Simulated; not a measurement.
System: BaGa2Sb2.

```
Sb Ba Ga
1.0
     4.57830    0.00000    0.00000
     0.00000    4.57830    0.00000
     0.00000    0.00000   14.71741
Sb Ba Ga
4 2 4
Direct
  0.00000 0.00000 0.36237
  0.50000 0.50000 0.86237
  0.00000 0.00000 0.63763
  0.50000 0.50000 0.13763
  0.00000 0.00000 0.00000
  0.50000 0.50000 0.50000
  0.00000 0.50000 0.25000
  0.50000 0.00000 0.75000
  0.50000 0.00000 0.25000
  0.00000 0.50000 0.75000
```

Space group I4/mmm; built by placing these elements on a known structure type; not relaxed (largest force 0.4 eV/Å).

These are results of an electronic-structure code, DFT, PAW plane waves, PBE, not measurements.

Q: What can the converged electron localisation function tell about the bonding?

A: Ga–Sb (2.82 Å): the ELF reaches about 0.55 near the midpoint.

Q: How much charge does the calculation move between the atoms?

A: Electrons move from Ba towards Sb. Bader charges: Sb −0.79, Ba +1.25 and Ga +0.16 e.

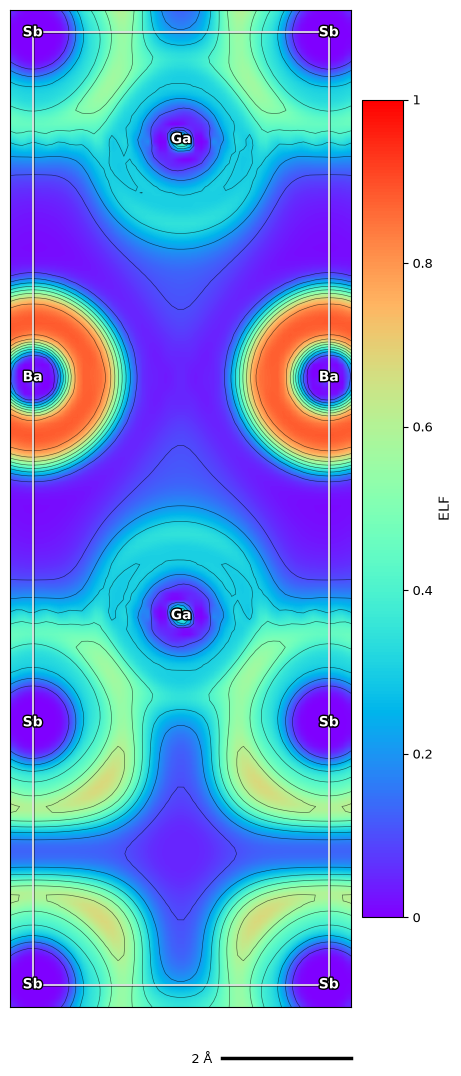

Computed electron localisation function on the (100) plane of the conventional cell. 

Core electrons are frozen (PAW), and the valence fields are smoothed inside the atomic spheres.

The run behind this (5 atoms in its input) took 63 s (wall time) on one thread (processor not recorded). The program was a development build.
